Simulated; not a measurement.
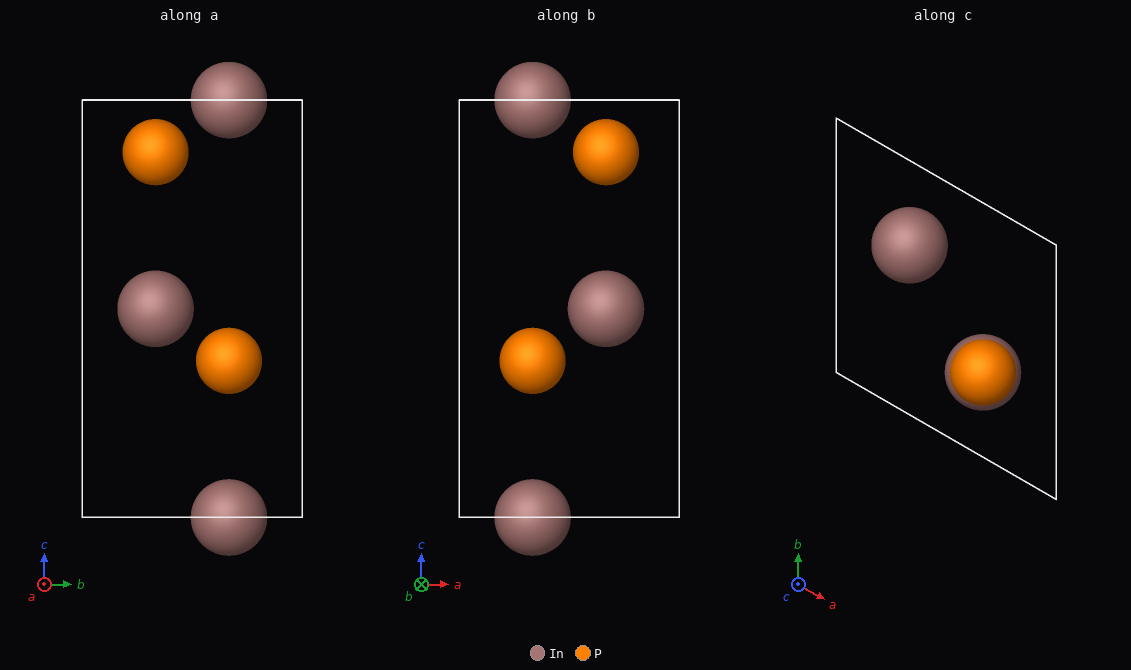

View along the a axis, along the b axis and along the c axis, drawn as a spheres-only model. One conventional unit cell is framed, with atoms on its boundary repeated.

Lattice parameters: a = 4.3788 Å, b = 4.3788 Å, c = 7.1871 Å, α = 90.000°, β = 90.000°, γ = 120.000°.

Question: Convert the drawing into a CIF in P1 with every atom of the cell.

Answer:
```cif
data_structure
_symmetry_space_group_name_H-M 'P 1'
_symmetry_Int_Tables_number 1
_cell_length_a 4.3788
_cell_length_b 4.3788
_cell_length_c 7.1871
_cell_angle_alpha 90.000
_cell_angle_beta 90.000
_cell_angle_gamma 120.000
_cell_volume 119.34
loop_
_atom_site_label
_atom_site_type_symbol
_atom_site_fract_x
_atom_site_fract_y
_atom_site_fract_z
_atom_site_occupancy
In1 In 0.3333 0.6667 0.9998 1
In2 In 0.6667 0.3333 0.4998 1
P1 P 0.3333 0.6667 0.3752 1
P2 P 0.6667 0.3333 0.8752 1
```

The model was built from a structure type filled with these elements by a generator (whether the compound takes this form wasn't checked). The cell was then strained or its atoms displaced on purpose. An electronic-structure calculation with the program was run on it.

At this level of theory the cell isn't at rest (stretched, at -5 GPa), so its distances can differ from those at equilibrium, the more so the softer the solid.

The PBE single point behind this (4 atoms in its input) took 4.2 s on 4 threads of Arm Neoverse V2, with a peak memory of 0.44 GiB. Launch command: `dft run input.yaml --threads 4 --pin off --max-ram 4608MiB --backend cpu --events-out ev --progress --plain --runs-dir out`. The host was shared, and the program was a development build.
